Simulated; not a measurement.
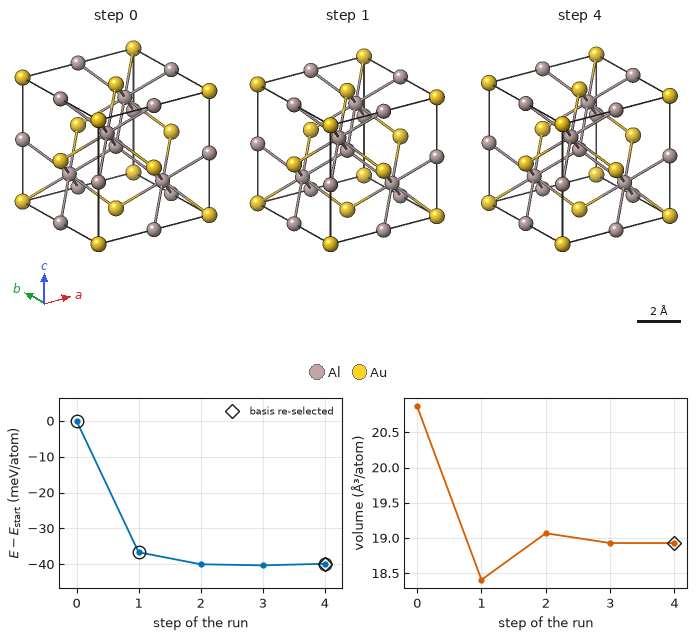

Frames of a relaxation of solid Al2Au (a generated structure, set up in F-43m) (coarse preliminary run), marked on the history of the run. The picture is a ball-and-stick view of the conventional cell (4 times the calculation's cell), seen from a free direction. Lengths and directions refer to the drawn axes.

Method: DFT PBE, scalar-relativistic, plane waves, PAW.

The input:
```yaml
crystal:
  lattice:
    - [0.0, 3.15146985, 3.15146985]
    - [3.15146985, 0.0, 3.15146985]
    - [3.15146985, 3.15146985, 0.0]
  atoms:
    - { symbol: Al, position: [0.5, 0.5, 0.5] }
    - { symbol: Al, position: [0.25, 0.25, 0.25] }
    - { symbol: Au, position: [0.0, 0.0, 0.0] }
basis:
  ecutwfc: 420
kpoints:
  mp_grid: { grid: [6, 6, 6] }
hamiltonian:
  xc: pbe
scf:
  occupations: { method: gaussian, width: 0.1 }
  lower_state_search: "off"
output:
  forces: true
  stress: true
  eigenvalues: true
relax:
  adjacent_minimum: "off"
  f_tol: 0.04
  max_steps: 70
  cell: { stress_tol: 0.4 }
```

Run as
```bash
dft run input.yaml --threads 1 --pin off --max-ram 2048MiB --backend cpu --events-out ev --progress --plain --runs-dir out
```

Question: What happens along the run?

Answer: Over 3 accepted moves (4 points after the start) the energy falls by 39.9 meV per atom. All forces vanish by symmetry, so only the cell relaxes. Pressure: −5.83 GPa at the start and −0.03 GPa at the end. At 1 point the geometry stayed and the basis and grid were re-selected for the new cell (energy shift of 0.4 meV per atom at most each time). No atom moves by more than 0.005 Å relative to the cell. The drawn cell changes as follows: a = b = c 6.303 → 6.101 Å (−3.2 %); the volume changes by −9.3 %. Some distances before and after: Al2–Au3 2.729 → 2.642 Å, Al1–Al2 2.729 → 2.642 Å. The space group stays F-43m (No. 216). Energy changes below include the shifts from bases selected anew. From step 0 to 1: volume −11.8 %, energy −36.7 meV per atom. From step 1 to 4: volume +2.8 %, energy −3.2 meV per atom.

```tsv
step	E − E(0), meV/atom	pressure, GPa	volume, Å³/atom	note
0	0.00	-5.83	20.866	
1	-36.66	2.43	18.407	
2	-40.01	-0.59	19.068	
3	-40.32	-0.01	18.929	
4	-39.88	-0.03	18.929	same geometry, new basis
```

Cost: the PBE cell relaxation behind this (3 atoms in its input) took 12 s on one thread of Intel Xeon Platinum 8375C (Ice Lake), with a peak memory of 0.38 GiB. The host was shared, so the time is rough. The program was a development build.
